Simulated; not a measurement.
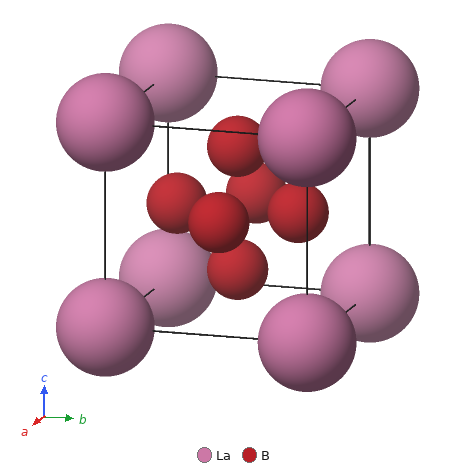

The crystal in a spheres-only representation, seen slightly off an axis. The conventional unit cell is drawn as a box.

LaB$_{6}$, CaB₆ type, space group Pm-3m (No. 221), a = 4.155 Å, b = 4.155 Å, c = 4.155 Å, α = 90.00°, β = 90.00°, γ = 90.00°. Its origin is a structure type known for this compound. Earlier steps of the study may have refined or changed the cell and positions. It was run through an electronic-structure code as a DFT input.

This one geometry was computed with an electronic-structure code (DFT, plane waves, PAW) at four levels of theory: LDA, PBEsol, r2SCAN and PBE with spin-orbit coupling.

Q: Which level gives the highest pressure at this volume, and what does that say about its equilibrium volume?

A: Highest: r2SCAN (-0.4 GPa) and PBE with spin-orbit coupling (0.0 GPa), which points to the largest equilibrium volume. Lowest, with the smallest volume: LDA (-7.4 GPa). Levels within 0.5 GPa of each other can't be told apart.

Q: How does the band gap change with the level of theory?

A: All levels give a metal.

Q: Collect the results in a table.

A:
| level | cutoff (eV) | k-mesh of the run's cell | gap (eV) | pressure (GPa) |
| --- | --- | --- | --- | --- |
| LDA | 420 | 8×8×8 | metal | -7.4 |
| PBEsol | 420 | 8×8×8 | metal | -3.2 |
| r2SCAN | 500 | 8×8×8 | metal | -0.4 |
| PBE with spin-orbit coupling | 420 | 8×8×8 | metal | 0.0 |

Gaps are taken on the k-mesh or band path of each run.

Wall-clock times with 7 atoms in the input: LDA single point, 1.4 s; PBEsol single point, 1.4 s; r2SCAN single point, 3.1 s; PBE single point with spin-orbit coupling, 11 s. They ran on 4 threads of Arm Neoverse V1. The times give a sense of scale, and aren't a controlled comparison. The hosts were shared with other jobs. The program was a development build.
